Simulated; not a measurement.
# Sc: a failed or faulty run and its cure

System: Sc (Fm-3m, 1 atom in the cell).
Method of the first run: DFT, PBEsol, all-electron LAPW, Ueff = 30 eV on Sc f.

Text and figures count atoms from 1; the logs count them from 0 in places.

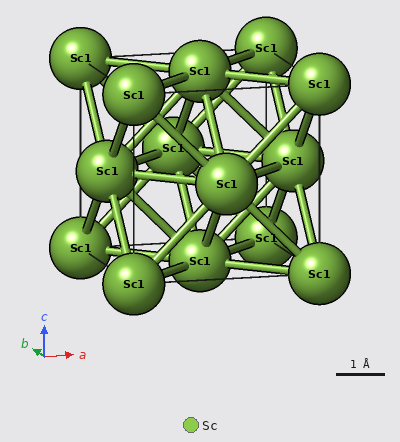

The structure as given in the input (ball-and-stick view of the cell 4 times as large as that of the calculation, set on its symmetry axes, seen slightly off an axis; atoms are numbered from 1 in the order of the input). An atom can appear more than once, as a periodic image. Near neighbours in the periodic cell (some may lie outside the picture): Sc has 12 Sc at 2.86 Å.

### Input file, the first run
```yaml
crystal:
  lattice:
    - [0.0, 2.0225809072, 2.0225809072]
    - [2.0225809072, 0.0, 2.0225809072]
    - [2.0225809072, 2.0225809072, 0.0]
  atoms:
    - { symbol: Sc, position: [0.0, 0.0, 0.0] }
kpoints:
  mp_grid: { grid: [14, 14, 14] }
scf:
  occupations: { method: fermi_dirac, width: 0.08 }
  max_iter: 60
hamiltonian:
  xc: pbesol
  pseudopotentials: { kind: all_electron, lapw: { basis_error: 0.001 } }
  hubbard: { sites: [{ species: Sc, l: f, u_eff: 30.0 }] }
output:
  forces: true
  stress: true
  eigenvalues: true
  populations: true
```

Command:
```bash
dft run input.yaml --threads 1 --pin off --max-ram 2048MiB --backend cpu --events-out ev --progress --plain --runs-dir out
```

Hardware: 1 thread of Arm Neoverse V1, 112 GiB of memory available, shared host.

### Output (the first run)
```
Error: invalid value for `hamiltonian.pseudopotentials.projection_atoms`: `1s2 2s2 2p6 3s2 3p6 3d1 4s2 4f0` of Sc: PBE doesn't bind the shell 4f of the free atom, whose level lies at +1.03 eV. Type another configuration
```

Diagnose this run and give a change of the input that cures it.

This input holds a deliberate fault: a U on a shell that isn't there (`hamiltonian.hubbard`). The program refused the input: “invalid value for `hamiltonian.pseudopotentials.projection_atoms`: `1s2 2s2 2p6 3s2 3p6 3d1 4s2 4f0` of Sc: PBE doesn't bind the shell 4f of the free atom, whose level lies at +1.03 eV. Type another configuration”

A run of the same system that converges differs from this input as follows (lines with − go, lines with + come):
```diff
-  max_iter: 60
-  hubbard: { sites: [{ species: Sc, l: f, u_eff: 30.0 }] }
```

### Output, shortened to warnings, some set-up lines, iterations and results (the second run)
```
Basis set: ecut = 220.37129076428505 eV, 113 PW (Γ), exchange–correlation at level 2
Symmetry: 48 space group operations
k-points: 104 of 2744
Initial density: superposition of atomic densities (chi_scale 0.1, normalization cell)
[...]
SCF iter   1: F=—  HF=-20770.549051 eV  |F-HF|=—  |Δ(HF+E_count)|=         —  Δρ=1.09e-2  dr2=1.54e-2  ethr=1.37e-4  ⟨swp⟩=3.2  Hψ=8002  notcnv=0
SCF iter   2: F=—  HF=-20770.523675 eV  |F-HF|=—  |Δ(HF+E_count)|=   2.54e-2  Δρ=3.33e-3  dr2=1.24e-3  ethr=1.13e-5  ⟨swp⟩=2.0  Hψ=5244  notcnv=0
SCF iter   3: F=—  HF=-20770.523713 eV  |F-HF|=—  |Δ(HF+E_count)|=   3.77e-5  Δρ=1.49e-3  dr2=2.36e-4  ethr=1.13e-5  ⟨swp⟩=2.0  Hψ=3001  notcnv=0
SCF iter   4: F=—  HF=-20770.523761 eV  |F-HF|=—  |Δ(HF+E_count)|=   4.81e-5  Δρ=7.53e-5  dr2=5.52e-7  ethr=2.15e-6  ⟨swp⟩=2.0  Hψ=3001  notcnv=0
SCF iter   5: F=-20770.523761 eV  HF=-20770.523761 eV  |F-HF|=4.22e-10  |Δ(HF+E_count)|=   3.40e-7  Δρ=1.64e-6  dr2=2.30e-10  ethr=5.02e-9  ⟨swp⟩=2.2  Hψ=3027  notcnv=0
SCF 1 converged in 5 iterations: F = -20770.523761 eV  dr2 = 2.30e-10
SCF converged after 5 iterations
Free energy (F): -20770.523761 eV
Harris-Foulkes:  -20770.523761 eV  (|F-HF|=4.22e-10)
Internal energy: -20770.499641 eV  (E = F + TS)
E sigma→0 (E₀):  -20770.511701 eV
Entropy (-TS):   -0.024120 eV (-24.120 meV/atom)
Fermi energy:    15.048665 eV
--- Per-component energies (eV) ---
  E_band       = -96.556030
  E_kinetic    = 20958.361505
  E_xc         = -1042.252668
  E_electrostatic = -40686.608478  (all electrons and nuclei)
  E_smearing   = -0.024120  (= −TS)
  E_closure    = 0.000000  (closes the sum)
  E_atoms      = -20766.206973  (free atoms, spherical and without spin; not in F)
  Σ components = -20770.523761   (vs F -20770.523761, Δ=0.00e0)
  Basis errors (estimates in eV, not in F): energy 8.0e-5 per atom: plane waves 7.1e-5 (3.6e-5 summed), levels above the bands 1.4e-56, relativity 4.9e-9, radial functions 9.0e-6, core shells 2.2e-7; eigenvalues (radial functions only) 1.2e-6; not estimated: angular momenta, meshes, grids; target …
--- Forces (eV/Å), atoms counted from 1 ---
  atom   1  Sc    -0.00000000    -0.00000000     0.00000000
  max |Σ_I F_I| component: 9.86e-32 eV/Å
--- Stress (GPa, compression-positive) ---
       33.010311       0.000000       0.000000
        0.000000      33.010311       0.000000
        0.000000       0.000000      33.010311
  P = ⅓ Tr σ = 33.0103 GPa (330.103 kbar)
--- Löwdin populations: 1 site ---
  site symbol       q [e]
     0     Sc     20.9504
  spilling = 0.002363 (of n_electrons = 21.000000)
```

### The two runs side by side

```csv
quantity,the first run,the second run
outcome,refused,converged
free energy per atom (eV),–,−20770.5238
pressure (GPa),–,33.01
volume per atom (Å³),–,16.55
largest force (eV/Å),–,0.000
SCF iterations,–,5
irreducible k-points,–,104
plane waves at Γ,–,113
```

Notes on the second run: The cell is under a pressure of 33 GPa at this level, so it is not at its equilibrium volume.
